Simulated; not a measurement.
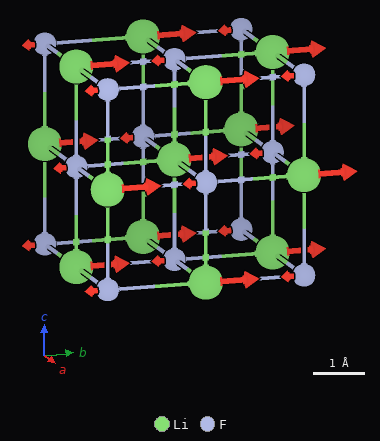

One vibrational mode of a crystal of LiF (a generated structure) at the zone centre. The red arrows give the relative displacements of the atoms. Style: ball-and-stick. Shown: the conventional cell (4 times the calculation's cell), slightly off an axis. Lengths and directions refer to the drawn axes.

Method: DFT PBE, scalar-relativistic, plane waves, PAW.

The input:
```yaml
crystal:
  lattice:
    - [0.0, 2.0340747859, 2.0340747859]
    - [2.0340747859, 0.0, 2.0340747859]
    - [2.0340747859, 2.0340747859, 0.0]
  atoms:
    - { symbol: Li, position: [0.5, 0.5, 0.5] }
    - { symbol: F, position: [0.0, 0.0, 0.0] }
basis:
  ecutwfc: 420
kpoints:
  mp_grid: { grid: [12, 12, 12] }
hamiltonian:
  xc: pbe
scf:
  occupations: { method: fixed }
output:
  eigenvalues: true
phonons:
  method: dfpt
  dielectric: true
  rigid_motions: translations
  eigenvectors: true
  qmesh: [4, 4, 4]
  temperatures: { t_max: 1000, t_step: 100 }
  qpath:
    path:
      - [[0.0, 0.0, 0.0], [0.5, 0.0, 0.5], [0.625, 0.25, 0.625]]
      - [[0.375, 0.375, 0.75], [0.0, 0.0, 0.0], [0.5, 0.5, 0.5], [0.5, 0.25, 0.75], [0.5, 0.0, 0.5]]
    npoints: 8
```

Command:
```bash
dft run input.yaml --threads 1 --pin off --max-ram 2560MiB --backend cpu --events-out ev --progress --plain --runs-dir out
```

Frequencies are those without the non-analytic (LO–TO) term.

Question: What mode is this, and where does it lie in the spectrum?

Answer: This is the T₁u mode (triply degenerate; one member of the set is drawn) at 266 cm⁻¹, the only optical level, infrared-active by symmetry. The Li sublattice moves against the F sublattice, along b; it stretches short F–Li bonds (2.03 Å); the kinetic energy is shared as Li 73 %, F 27 %. Its infrared intensity is 15 (D/Å)²/amu for the set. The value is the transverse one; the longitudinal partner lies at 619 cm⁻¹.

Timing: the PBE phonon run behind this took 2 min of wall time on one thread of Arm Neoverse V2, with a peak memory of 0.85 GiB. The host was shared, so the time is rough. The program was a development build.
